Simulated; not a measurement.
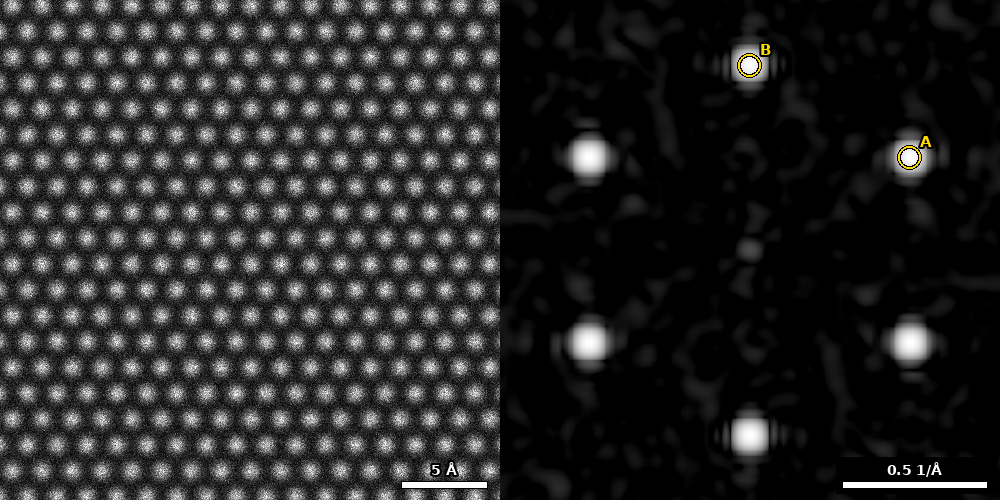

HAADF-like image of a crystal. Simulation: incoherent imaging, intensity Z^1.8 per atom, probe width 0.84 Å, thin sample. The probe carries 25 % of its weight in a tail 2.5 times as wide. Shot noise was added.

The right panel is the modulus of the image's Fourier transform on a logarithmic scale.

Which lattice spacings do the marked spots stand for, and what angle do A and B enclose?

Answer. A: 1.6 Å, B: 1.6 Å; A and B enclose about 60°.

The crystal is Li (Fm-3m, No. 225) along [111]; the spots are (0 2 -2) and (-2 2 0). Structure: the end point of a relaxation with DFT, revPBE, plane waves (420 eV) with PAW, scalar-relativistic; the starting structure was generated, so it need not be a known form of this composition.

Timing: the revPBE relaxation behind this took 2 s of wall time on 2 threads of Intel Xeon Platinum 8375C (Ice Lake). The host was shared, and the program was a development build.
